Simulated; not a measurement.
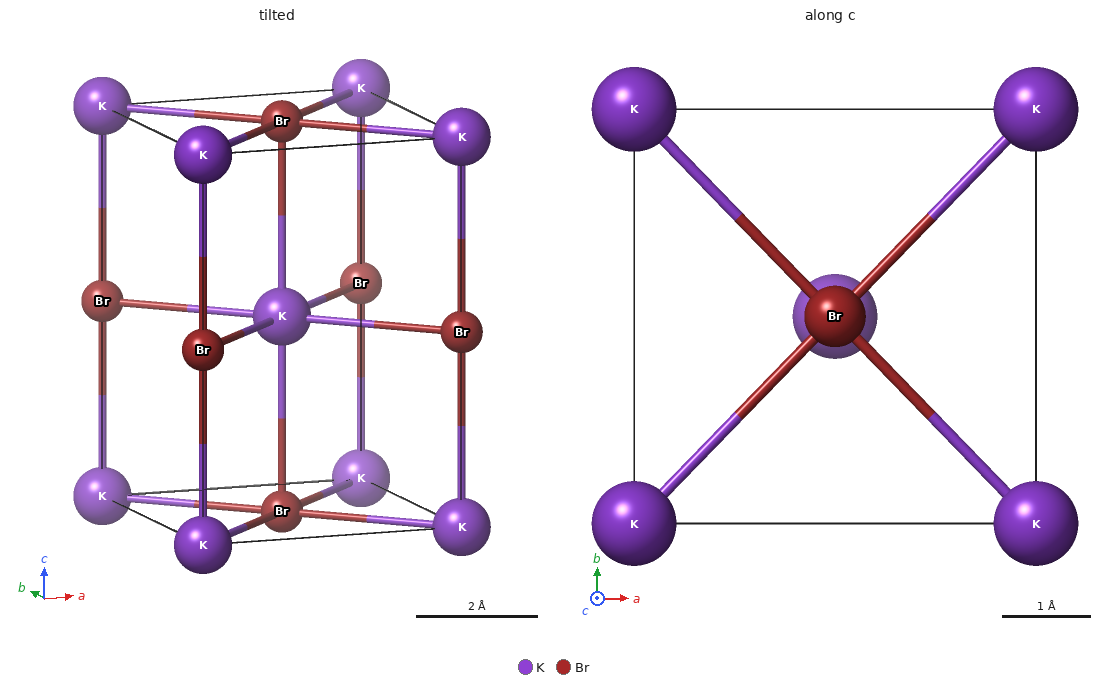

Crystal structure, ball-and-stick style, seen slightly off an axis and along the c axis. The lines enclose the conventional unit cell; boundary atoms appear with their images.

KBr, space group Immm (No. 71), a = 4.600 Å, b = 4.740 Å, c = 6.604 Å, α = 90.00°, β = 90.00°, γ = 90.00°. The cell started as a structure type filled with these elements by a generator (whether the compound takes this form wasn't checked). The cell was then strained or its atoms displaced on purpose. The program was used for an electronic-structure calculation on it.

This one geometry was computed with an electronic-structure code (DFT, plane waves, PAW) at three levels of theory: r2SCAN, PBE and HSE06. It was relaxed with r2SCAN and then strained.

How does the band gap change with the level of theory?

Answer. PBE: a gap of 4.39 eV, direct; r2SCAN: a gap of 5.03 eV, direct; HSE06: a gap of 5.56 eV, direct.

Collect the results in a table.

Answer.
| level | cutoff (eV) | k-mesh of the run's cell | gap (eV) | pressure (GPa) |
| --- | --- | --- | --- | --- |
| r2SCAN | 500 | 6×6×6 | 5.03 | 0.0 |
| PBE | 420 | 6×6×6 | 4.39 | 0.7 |
| HSE06 | 420 | 4×4×4 | 5.56 | 0.4 |

Gaps are taken on the k-mesh, the band path or extra points of each run.

Wall time of the runs with 2 atoms in the input: PBE single point, 0.69 s; r2SCAN single point, 1.5 s; HSE06 single point, 8.9 s. They ran on 4 threads of Intel Xeon 6975P-C (Granite Rapids). The times give a sense of scale, and aren't a controlled comparison. The hosts were shared, and the program was a development build.
